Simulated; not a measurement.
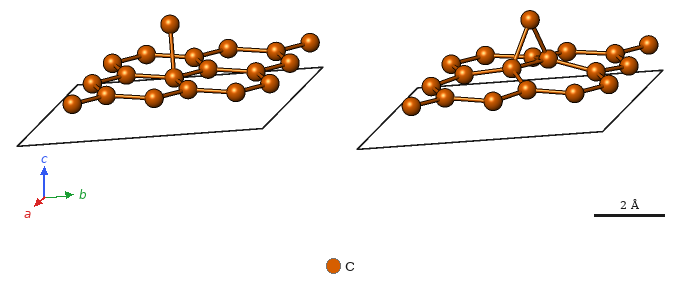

Two geometries of a slab of composition C, drawn at one scale. One is the start of a relaxation, the other its converged end. The picture is a ball-and-stick view of the cell of the calculation, outlined in the plane, without the vacuum (origin shifted), seen slightly off an axis.

These are results of DFT PBE, scalar-relativistic, plane waves, PAW, not measurements. Settings: plane-wave cutoff 420 eV; k-point mesh 2 × 2 × 1; occupations gaussian; smearing width 0.05 eV; collinear spin; atoms relaxed in a fixed cell; force threshold 0.03 eV/Å; at most 60 steps.

**Which of the two is the end point?**

The right one is the relaxed one. It is C on graphene monolayer, set down by a guess. The run was meant to prepare an end point of a later path (adatom hop) calculation, from a guessed geometry; whether the relaxed structure still is that end point isn't judged here. Over 12 geometry steps the energy falls by 0.619 eV per cell of the calculation. Largest force component: 1.5 eV/Å at the start, 0.0063 eV/Å at the end. A C atom moves most relative to the structure's centre: 0.60 Å at 76° to the normal (+c side). The cell stays as it was. Near-neighbour distances that change, for instance: C–C 1.940 → 2.493 Å, C–C 1.896 → 1.517 Å, C–C 1.424 → 1.533 Å, C–C 1.561 → 1.517 Å. New near contacts form: C–C (1.90 → 1.52 Å). Among the angles between lasting bonds that change: C–C–C 81.0° → 113.7°, C–C–C 78.7° → 59.7°, C–C–C 110.6° → 114.1°. The program noted that the starting moments weren't kept. The run may lie on a higher electronic state than the lowest, so the end point isn't shown to be the ground-state structure. The run took 4.7 min on 2 threads of Arm Neoverse V2, on a shared host, peak memory 1.2 GiB.

Limits of the set-up: the periodic images lie only 7.4 Å apart, so the values are limited by the cell's size.
